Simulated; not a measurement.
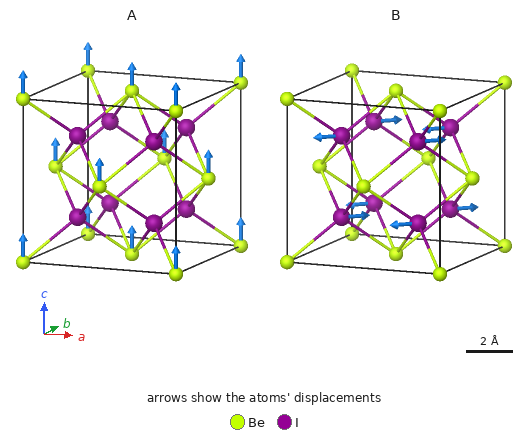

Modes of crystalline BeI₂ (a generated structure) at a fixed volume, space group Fm-3m (No. 225), at the zone centre (one member of each degenerate set). Displacements are drawn as blue arrows; their common scale and sign are arbitrary. A ball-and-stick model of the conventional cell (4 times the calculation's cell), seen slightly off an axis. Lengths and directions refer to the drawn axes.

The calculation used DFT PBE, scalar-relativistic, plane waves, PAW.

The frequencies depend somewhat on the k-mesh and the smearing.

Q: Which are infrared-active and which Raman-active?

A: A is T₁u, infrared-active by symmetry (268i cm⁻¹). B is T₂g, Raman-active by symmetry (67 cm⁻¹). The crystal has a centre of inversion, so no mode is both. In a metal the free carriers screen the infrared response.

Cost: the PBE phonon run behind this took 67 s on one thread of Arm Neoverse V1, with a peak memory of 0.97 GiB. The host was shared, so the time is rough. The program was a development build.
